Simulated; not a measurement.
**SnGe: how the settings move a single-point run**

How sensitive is a single-point run of SnGe to its settings? A reference run comes first, then five runs with altered input. The cell is built on a prototype (zincblende) and needn't be the phase found in nature.

Computed with an electronic-structure code (reference: DFT, PBEsol, plane waves, PAW, unless a step's input says otherwise).

2 further runs of the same task are left out: 2 that didn't finish.

## 1. Starting point

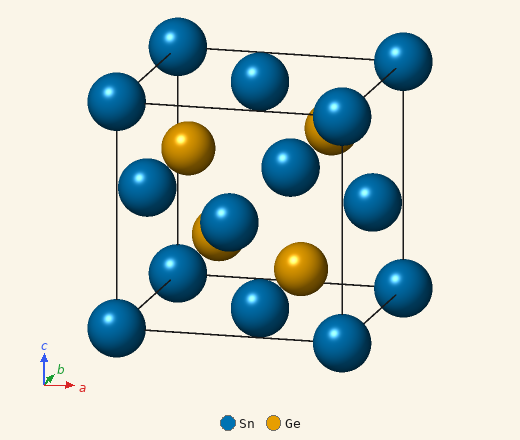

The starting structure, seen slightly off an axis (tin blue, germanium amber). Atoms on the faces are drawn again on the opposite ones. The cell drawn here is the conventional one.

As a file:

```cif
data_structure
_symmetry_space_group_name_H-M 'P 1'
_symmetry_Int_Tables_number 1
_cell_length_a 4.3354
_cell_length_b 4.3354
_cell_length_c 4.3354
_cell_angle_alpha 60.000
_cell_angle_beta 60.000
_cell_angle_gamma 60.000
_cell_volume 57.62
loop_
_atom_site_label
_atom_site_type_symbol
_atom_site_fract_x
_atom_site_fract_y
_atom_site_fract_z
_atom_site_occupancy
Sn1 Sn 0.00000 0.00000 0.00000 1
Ge1 Ge 0.25000 0.25000 0.25000 1
```

## 2. Reference

File input.yaml:

```yaml
crystal:
  lattice:
    - [0.0, 3.065589199, 3.065589199]
    - [3.065589199, 0.0, 3.065589199]
    - [3.065589199, 3.065589199, 0.0]
  atoms:
    - { symbol: Sn, position: [0.0, 0.0, 0.0] }
    - { symbol: Ge, position: [0.25, 0.25, 0.25] }
kpoints:
  mp_grid: { grid: [6, 6, 6] }
hamiltonian:
  xc: pbesol
scf:
  occupations: { method: fermi_dirac, width: 0.02 }
  n_extra_bands: 4
output:
  forces: true
  stress: true
  eigenvalues: true
  write_density: true
  write_potential: true
  elf: true
  volumetric_format: npy
```

Launch:

```bash
dft run input.yaml --threads 4 --pin off --max-ram 3686MiB --backend cpu --events-out ev --progress --plain --runs-dir out
```

Excerpt of the output:

```text
[...]
Basis set: ecut = 420 eV, 1139 PW (Γ), exchange–correlation on 60×60×60 points (8 copies of the dense FFT grid, shifted against one another)
[...]
k-points: 16 of 216 (time reversal used)
[...]
SCF iter   1: F=—  HF=-10203.153033 eV  |F-HF|=—  |Δ(HF+E_count)|=         —  Δρ=2.41e-3  dr2=3.38e-3  ethr=1.77e-3  ⟨swp⟩=6.0  Hψ=1428  notcnv=0
preconditioner: auto → none  [insulator: Δε(μ)=0.337 eV  Ē_g=21.511 eV  σ=0.020 eV  W_gap=0.50  n_scr=14 (ndim 8)  ℏωp=25.9 eV  f_vac=0.090  D(μ)=0.47/eV (n_scr^D=0)  ε∞_Penn≈2.4]
SCF iter   2: F=—  HF=-10203.150712 eV  |F-HF|=—  |Δ(HF+E_count)|=   2.32e-3  Δρ=9.66e-4  dr2=3.81e-4  ethr=1.21e-5  ⟨swp⟩=2.8  Hψ=616  notcnv=0
[...]
SCF iter   5: F=—  HF=-10203.150864 eV  |F-HF|=—  |Δ(HF+E_count)|=   9.84e-7  Δρ=5.10e-5  dr2=1.06e-6  ethr=2.58e-8  ⟨swp⟩=2.9  Hψ=524  notcnv=0
SCF iter   6: F=-10203.150863 eV  HF=-10203.150863 eV  |F-HF|=5.19e-8  |Δ(HF+E_count)|=   3.52e-7  Δρ=1.02e-5  dr2=5.92e-8  ethr=3.57e-10  ⟨swp⟩=6.9  Hψ=1879  notcnv=0
[...]
SCF converged after 6 iterations
Free energy (F): -10203.150863 eV
[...]
E sigma→0 (E₀):  -10203.150601 eV
[...]
Fermi energy:    7.713504 eV
[...]
  P = ⅓ Tr σ = -0.2795 GPa (-2.795 kbar)
[...]
```

Wall time 1.6 s (4 threads of Arm Neoverse N1, shared host); peak memory 0.38 GiB.

## 3. Variant: mp_grid.grid [2, 2, 2]

Changes to input.yaml since step 2:

```diff
@@ -9,3 +9,3 @@
 kpoints:
-  mp_grid: { grid: [6, 6, 6] }
+  mp_grid: { grid: [2, 2, 2] }
 hamiltonian:
@@ -19,5 +19 @@
   eigenvalues: true
-  write_density: true
-  write_potential: true
-  elf: true
-  volumetric_format: npy
```

Launch:

```bash
dft run input.yaml --threads 4 --pin off --max-ram 3686MiB --backend cpu --events-out ev --progress --plain --runs-dir out
```

Log (excerpt; [...] marks lines left out):

```text
Warning: RAYON_NUM_THREADS=4 ignored (pool sized by the plan → 4); use --threads N
scf.n_extra_bands = 4 over 14 filled bands (N_el = 28.0): the run solves 18 bands
[...]
Pseudopotentials: kind: paw
Pseudopotential: Sn, paw, valence charge 14, recommended cutoff 420 eV (normal), Sn.paw
Pseudopotential: Ge, paw, valence charge 14, recommended cutoff 420 eV (normal), Ge.paw
Functional definition: PBEsol
[...]
Crystal: 2 atoms, lattice volume = 57.620 Å³
Basis set: ecut = 420 eV, 1139 PW (Γ), exchange–correlation on 60×60×60 points (8 copies of the dense FFT grid, shifted against one another)
Bands: 18, of which v1, the nominal top of the filled ones, is band 14 counted from 1 (13 counted from 0)
Symmetry: 24 space group operations
Space group: F-43m (ITA 216), of the structure as read, at distance tolerance 3.9e-5 Å
k-points: 3 of 8
[...]
SCF iter   1: F=—  HF=-10200.805445 eV  |F-HF|=—  |Δ(HF+E_count)|=         —  Δρ=8.45e-3  dr2=2.69e-2  ethr=1.77e-3  ⟨swp⟩=6.0  Hψ=268  notcnv=0
[...]
SCF iter  11: F=-10200.798167 eV  HF=-10200.798167 eV  |F-HF|=7.44e-8  |Δ(HF+E_count)|=   3.75e-7  Δρ=4.13e-6  dr2=8.26e-9  ethr=3.57e-10  ⟨swp⟩=5.7  Hψ=224  notcnv=0
[...]
SCF converged after 11 iterations
Free energy (F): -10200.798167 eV
[...]
E sigma→0 (E₀):  -10200.791174 eV
Entropy (-TS):   -0.013987 eV (-6.993 meV/atom)
Fermi energy:    7.830851 eV
[...]
--- Forces (eV/Å), atoms counted from 1 ---
  atom   1  Sn    -0.00000000     0.00000000    -0.00000000
  atom   2  Ge     0.00000000    -0.00000000     0.00000000
[...]
--- Stress (GPa, compression-positive) ---
       11.024682      -0.000000      -0.000000
       -0.000000      11.024682       0.000000
       -0.000000       0.000000      11.024682
  P = ⅓ Tr σ = 11.0247 GPa (110.247 kbar)
--- Band table (eV) ---
  k-point 0: bands = ["-16.3760", "-16.3760", "-16.3760", "-16.3584", "-16.3584", "-13.4437", "-13.4437", "-13.4437", "-13.4015", "-13.4015", "-3.5545", "7.1725", "7.9680", "7.9680", "7.9680", "10.2622", "10.2622", "10.2622"]
[...]
```

It took 0.77 s on 4 threads of Arm Neoverse N1, shared host; peak memory 0.33 GiB.

Changing the k-point mesh moves the energy by +1.18 eV/atom, and the pressure goes from -0.3 to 11.0 GPa. Sampling errors of the energy have no fixed sign.

## 4. Variant: dr2_threshold 1.0e-12

Changes to input.yaml since step 2:

```diff
@@ -15,2 +15,4 @@
   n_extra_bands: 4
+  convergence: { dr2_threshold: 1.0e-12 }
+  max_iter: 83
 output:
@@ -19,5 +21 @@
   eigenvalues: true
-  write_density: true
-  write_potential: true
-  elf: true
-  volumetric_format: npy
```

Launch:

```bash
dft run input.yaml --threads 4 --pin off --max-ram 3686MiB --backend cpu --events-out ev --progress --plain --runs-dir out
```

Log (excerpt; [...] marks lines left out):

```text
Warning: RAYON_NUM_THREADS=4 ignored (pool sized by the plan → 4); use --threads N
scf.n_extra_bands = 4 over 14 filled bands (N_el = 28.0): the run solves 18 bands
[...]
[... 4 set-up lines as earlier in the session ...]
[...]
Crystal: 2 atoms, lattice volume = 57.620 Å³
Basis set: ecut = 420 eV, 1139 PW (Γ), exchange–correlation on 60×60×60 points (8 copies of the dense FFT grid, shifted against one another)
Bands: 18, of which v1, the nominal top of the filled ones, is band 14 counted from 1 (13 counted from 0)
[... 2 set-up lines as earlier in the session ...]
k-points: 16 of 216 (time reversal used)
[...]
SCF iter   9: F=-10203.150863 eV  HF=-10203.150863 eV  |F-HF|=1.82e-12  |Δ(HF+E_count)|=  9.09e-12  Δρ=2.19e-8  dr2=1.34e-13  ethr=1.00e-12  ⟨swp⟩=4.9  Hψ=1344  notcnv=0
[...]
SCF converged after 9 iterations
Free energy (F): -10203.150863 eV
[...]
E sigma→0 (E₀):  -10203.150601 eV
Entropy (-TS):   -0.000524 eV (-0.262 meV/atom)
Fermi energy:    7.713433 eV
[...]
--- Forces (eV/Å), atoms counted from 1 ---
  atom   1  Sn     0.00000000     0.00000000     0.00000000
  atom   2  Ge    -0.00000000     0.00000000     0.00000000
[...]
--- Stress (GPa, compression-positive) ---
       -0.279248      -0.000000      -0.000000
        0.000000      -0.279248       0.000000
       -0.000000       0.000000      -0.279248
  P = ⅓ Tr σ = -0.2792 GPa (-2.792 kbar)
--- Band table (eV; the first three rows and the last of 16) ---
  k-point 0: bands = ["-16.7548", "-16.7548", "-16.7548", "-16.7372", "-16.7372", "-13.6871", "-13.6871", "-13.6871", "-13.6449", "-13.6449", "-3.6812", "7.0061", "7.8329", "7.8329", "7.8329", "10.1804", "10.1804", "10.1804"]
[...]
```

Wall time 1.4 s (4 threads of Arm Neoverse N1, shared host); peak memory 0.37 GiB.

With the changed convergence setting the energy agrees within 0.5 meV/atom.

## 5. Changing settings: mixing.ndim 30

Changes to input.yaml since step 2:

```diff
@@ -15,2 +15,4 @@
   n_extra_bands: 4
+  mixing: { ndim: 30 }
+  max_iter: 69
 output:
@@ -19,5 +21 @@
   eigenvalues: true
-  write_density: true
-  write_potential: true
-  elf: true
-  volumetric_format: npy
```

Launch:

```bash
dft run input.yaml --threads 4 --pin off --max-ram 3686MiB --backend cpu --events-out ev --progress --plain --runs-dir out
```

Log (excerpt; [...] marks lines left out):

```text
Warning: RAYON_NUM_THREADS=4 ignored (pool sized by the plan → 4); use --threads N
scf.n_extra_bands = 4 over 14 filled bands (N_el = 28.0): the run solves 18 bands
[...]
[... 4 set-up lines as earlier in the session ...]
[...]
Crystal: 2 atoms, lattice volume = 57.620 Å³
Basis set: ecut = 420 eV, 1139 PW (Γ), exchange–correlation on 60×60×60 points (8 copies of the dense FFT grid, shifted against one another)
Bands: 18, of which v1, the nominal top of the filled ones, is band 14 counted from 1 (13 counted from 0)
[... 2 set-up lines as earlier in the session ...]
k-points: 16 of 216 (time reversal used)
[...]
SCF iter   6: F=-10203.150863 eV  HF=-10203.150863 eV  |F-HF|=5.20e-8  |Δ(HF+E_count)|=   3.53e-7  Δρ=1.02e-5  dr2=5.93e-8  ethr=3.57e-10  ⟨swp⟩=3.8  Hψ=1193  notcnv=0
[...]
SCF converged after 6 iterations
Free energy (F): -10203.150863 eV
[...]
E sigma→0 (E₀):  -10203.150601 eV
Entropy (-TS):   -0.000524 eV (-0.262 meV/atom)
Fermi energy:    7.713504 eV
[...]
--- Forces (eV/Å), atoms counted from 1 ---
  atom   1  Sn     0.00000000    -0.00000000    -0.00000000
  atom   2  Ge    -0.00000000     0.00000000     0.00000000
[...]
--- Stress (GPa, compression-positive) ---
       -0.279466      -0.000000       0.000000
       -0.000000      -0.279466       0.000000
       -0.000000       0.000000      -0.279466
  P = ⅓ Tr σ = -0.2795 GPa (-2.795 kbar)
--- Band table (eV; the first three rows and the last of 16) ---
  k-point 0: bands = ["-16.7548", "-16.7548", "-16.7548", "-16.7371", "-16.7371", "-13.6866", "-13.6866", "-13.6866", "-13.6444", "-13.6444", "-3.6812", "7.0062", "7.8329", "7.8329", "7.8329", "10.1805", "10.1805", "10.1805"]
[...]
```

Wall time 1.2 s (4 threads of Arm Neoverse N1, shared host); peak memory 0.37 GiB.

Energy and cycle count are those of the reference, so the change (mixing) left the result and the number of cycles as they were.

## 6. Changed: mixing.ndim 1

Changes to input.yaml since step 2:

```diff
@@ -15,2 +15,4 @@
   n_extra_bands: 4
+  mixing: { ndim: 1 }
+  max_iter: 86
 output:
@@ -19,5 +21 @@
   eigenvalues: true
-  write_density: true
-  write_potential: true
-  elf: true
-  volumetric_format: npy
```

Launch:

```bash
dft run input.yaml --threads 4 --pin off --max-ram 3686MiB --backend cpu --events-out ev --progress --plain --runs-dir out
```

Log (excerpt; [...] marks lines left out):

```text
Warning: RAYON_NUM_THREADS=4 ignored (pool sized by the plan → 4); use --threads N
scf.n_extra_bands = 4 over 14 filled bands (N_el = 28.0): the run solves 18 bands
[...]
[... 4 set-up lines as earlier in the session ...]
[...]
Crystal: 2 atoms, lattice volume = 57.620 Å³
Basis set: ecut = 420 eV, 1139 PW (Γ), exchange–correlation on 60×60×60 points (8 copies of the dense FFT grid, shifted against one another)
Bands: 18, of which v1, the nominal top of the filled ones, is band 14 counted from 1 (13 counted from 0)
[... 2 set-up lines as earlier in the session ...]
k-points: 16 of 216 (time reversal used)
[...]
SCF iter  17: F=-10203.150863 eV  HF=-10203.150863 eV  |F-HF|=4.75e-9  |Δ(HF+E_count)|=   6.10e-9  Δρ=1.83e-6  dr2=3.37e-9  ethr=2.62e-11  ⟨swp⟩=2.0  Hψ=710  notcnv=0
[...]
SCF converged after 17 iterations
Free energy (F): -10203.150863 eV
[...]
E sigma→0 (E₀):  -10203.150601 eV
Entropy (-TS):   -0.000524 eV (-0.262 meV/atom)
Fermi energy:    7.713479 eV
[...]
--- Forces (eV/Å), atoms counted from 1 ---
  atom   1  Sn     0.00000000     0.00000000    -0.00000000
  atom   2  Ge    -0.00000000     0.00000000    -0.00000000
[...]
--- Stress (GPa, compression-positive) ---
       -0.279328       0.000000      -0.000000
        0.000000      -0.279328       0.000000
       -0.000000       0.000000      -0.279328
  P = ⅓ Tr σ = -0.2793 GPa (-2.793 kbar)
--- Band table (eV; the first three rows and the last of 16) ---
  k-point 0: bands = ["-16.7548", "-16.7548", "-16.7548", "-16.7371", "-16.7371", "-13.6870", "-13.6870", "-13.6870", "-13.6448", "-13.6448", "-3.6812", "7.0061", "7.8329", "7.8329", "7.8329", "10.1804", "10.1804", "10.1804"]
[...]
```

Wall time 1.6 s (4 threads of Arm Neoverse N1, shared host); peak memory 0.37 GiB.

The changed mixing doesn't alter the result here (within 0.5 meV/atom).

## 7. Changed: ecutwfc 200

Changes to input.yaml since step 2:

```diff
@@ -19,5 +19,3 @@
   eigenvalues: true
-  write_density: true
-  write_potential: true
-  elf: true
-  volumetric_format: npy
+basis:
+  ecutwfc: 200
```

Launch:

```bash
dft run input.yaml --threads 4 --pin off --max-ram 3686MiB --backend cpu --events-out ev --progress --plain --runs-dir out
```

Log (excerpt; [...] marks lines left out):

```text
Warning: basis.ecutwfc = 200 eV is below the records' recommended 420 eV, and the density's cutoff is lower with it unless basis.ecutrho_ratio is high enough to keep the records' density cutoff: compare with a run at a higher cutoff
Warning: RAYON_NUM_THREADS=4 ignored (pool sized by the plan → 4); use --threads N
scf.n_extra_bands = 4 over 14 filled bands (N_el = 28.0): the run solves 18 bands
[...]
[... 4 set-up lines as earlier in the session ...]
[...]
Crystal: 2 atoms, lattice volume = 57.620 Å³
Basis set: ecut = 200 eV, 339 PW (Γ), exchange–correlation on 40×40×40 points (8 copies of the dense FFT grid, shifted against one another)
Bands: 18, of which v1, the nominal top of the filled ones, is band 14 counted from 1 (13 counted from 0)
[... 1 set-up line as earlier in the session ...]
[...]
k-points: 16 of 216 (time reversal used)
[...]
SCF iter   1: F=—  HF=-10191.406755 eV  |F-HF|=—  |Δ(HF+E_count)|=         —  Δρ=5.00e-2  dr2=6.44e-1  ethr=1.77e-3  ⟨swp⟩=4.9  Hψ=1215  notcnv=0
[...]
SCF iter   7: F=-10189.271543 eV  HF=-10189.271543 eV  |F-HF|=2.46e-9  |Δ(HF+E_count)|=   5.81e-8  Δρ=4.72e-6  dr2=9.34e-9  ethr=3.57e-10  ⟨swp⟩=5.0  Hψ=1115  notcnv=0
[...]
SCF converged after 7 iterations
Free energy (F): -10189.271543 eV
[...]
E sigma→0 (E₀):  -10189.271284 eV
Entropy (-TS):   -0.000519 eV (-0.260 meV/atom)
Fermi energy:    7.540767 eV
[...]
--- Forces (eV/Å), atoms counted from 1 ---
  atom   1  Sn     0.00000000     0.00000000    -0.00000000
  atom   2  Ge    -0.00000000     0.00000000     0.00000000
[...]
--- Stress (GPa, compression-positive) ---
        4.687520       0.000000      -0.000000
       -0.000000       4.687520       0.000000
       -0.000000       0.000000       4.687520
  P = ⅓ Tr σ = 4.6875 GPa (46.875 kbar)
--- Band table (eV; the first three rows and the last of 16) ---
  k-point 0: bands = ["-20.4067", "-20.4067", "-20.4067", "-20.2334", "-20.2334", "-14.5526", "-14.5526", "-14.5526", "-14.3915", "-14.3915", "-3.8175", "6.6680", "7.8437", "7.8437", "7.8437", "10.2521", "10.2521", "10.2521"]
[...]
```

Wall time 0.78 s (4 threads of Arm Neoverse N1, shared host); peak memory 0.31 GiB.

Changing the cutoff moves the energy by +6.94 eV/atom, and the pressure goes from -0.3 to 4.7 GPa. The lower cutoff gives the higher energy: the smaller basis describes the state less well. The log warns that the cutoff is under what these potentials recommend, so the shift is basis error.

## 8. All runs together

```
                      run     ending  energy change  pressure (GPa)  gap (eV)  force (eV/Å)  cycles    time
                reference  converged              0            -0.3      0.00          0.00       6   1.6 s
1: mp_grid.grid [2, 2, 2]  converged  +1.18 eV/atom            11.0      0.00          0.00      11  0.77 s
 2: dr2_threshold 1.0e-12  converged   0.0 meV/atom            -0.3      0.00          0.00       9   1.4 s
        3: mixing.ndim 30  converged   0.0 meV/atom            -0.3      0.00          0.00       6   1.2 s
         4: mixing.ndim 1  converged   0.0 meV/atom            -0.3      0.00          0.00      17   1.6 s
           5: ecutwfc 200  converged  +6.94 eV/atom             4.7      0.00          0.00       7  0.78 s
```

Times don't compare one to one where runs were asked for different outputs or read a saved state (see the inputs); cycles may leave out searches for a lower state.

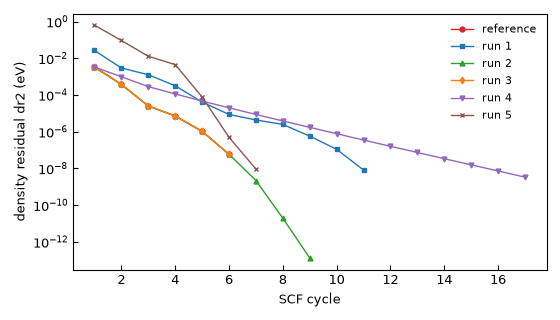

Residual by cycle in the longest SCF loop of each run; runs are numbered as in the table.

Of the converged runs whose energies compare with the reference's, «ecutwfc 200» moves the energy most (+6.94 eV/atom). Run 5 ran under the cutoff that the potentials recommend, as the log warns, so basis error is mixed into its values, and swamps them where the cutoff is far short.
